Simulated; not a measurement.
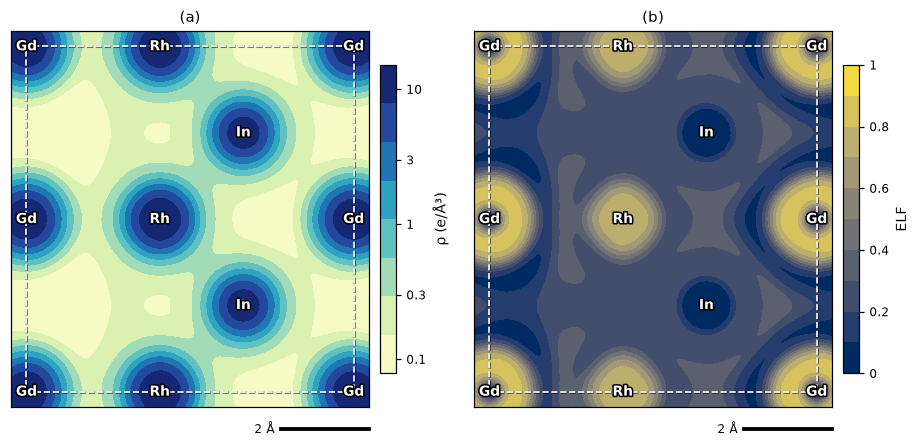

The picture shows: GdInRh. (a) valence pseudo-density; (b) ELF on the (100) plane of the calculation cell.

Space group P-62m; a generated structure, not necessarily the stable one; spin-polarised.

Method: DFT PBEsol, scalar-relativistic, plane waves, PAW.

Core electrons are frozen (PAW), and the valence fields are smoothed inside the atomic spheres.

```cif
data_structure
_symmetry_space_group_name_H-M 'P 1'
_symmetry_Int_Tables_number 1
_cell_length_a 7.4328
_cell_length_b 7.4328
_cell_length_c 7.8459
_cell_angle_alpha 90.000
_cell_angle_beta 90.000
_cell_angle_gamma 120.000
_cell_volume 375.39
loop_
_atom_site_label
_atom_site_type_symbol
_atom_site_fract_x
_atom_site_fract_y
_atom_site_fract_z
_atom_site_occupancy
Gd1 Gd 0.40840 0.40840 0.25000 1
Gd2 Gd 0.40840 0.40840 0.75000 1
Gd3 Gd 0.00000 0.59160 0.25000 1
Gd4 Gd 0.00000 0.59160 0.75000 1
Gd5 Gd 0.59160 0.00000 0.25000 1
Gd6 Gd 0.59160 0.00000 0.75000 1
Rh1 Rh 0.66667 0.33333 0.50000 1
Rh2 Rh 0.66667 0.33333 0.00000 1
Rh3 Rh 0.33333 0.66667 0.50000 1
Rh4 Rh 0.33333 0.66667 0.00000 1
Rh5 Rh 0.00000 0.00000 0.25000 1
Rh6 Rh 0.00000 0.00000 0.75000 1
In1 In 0.74524 0.74524 0.50000 1
In2 In 0.74524 0.74524 0.00000 1
In3 In 0.00000 0.25476 0.50000 1
In4 In 0.00000 0.25476 0.00000 1
In5 In 0.25476 0.00000 0.50000 1
In6 In 0.25476 0.00000 0.00000 1
```

Interpret the plot.

- Atoms in the plane: Gd, Rh and In.
- In–Rh (2.73 Å): ρ is about 0.33 e/Å³ halfway; the ELF is about 0.30 at the midpoint: no localised pair shows between them.
- Gd–In (3.18 Å): ρ is about 0.16 e/Å³ halfway; the ELF is about 0.15 at the midpoint (no shared electron pair shows on this line).
- Gd–Rh (3.04 Å): the density is about 0.23 e/Å³ at the midpoint; the ELF is about 0.25 at the midpoint; no localised pair shows between them.
- Between the atoms the lowest density in this plane is 0.08 e/Å³.
- The features right at Gd and Rh lie inside the PAW spheres, where the map follows smoothed inner orbitals and isn't to be read closely.

Which magnetic arrangement did the calculation end in?

Parallel moments (a ferromagnetic arrangement) in this solution; site moments Gd: +7.0 μB (×6) in one cell of 18 atoms, with smaller moments on other sites: Rh (up to +0.07 μB).

Run time: the PBEsol single point behind this (18 atoms in its input) took 59 s (wall time) on 8 threads of Arm Neoverse V1, with a peak memory of 3.2 GiB. Launch command: `dft run input.yaml --threads 8 --pin off --max-ram 14336MiB --backend cpu --events-out ev --progress --plain --runs-dir out`. The host was shared with other jobs. The program was a development build.
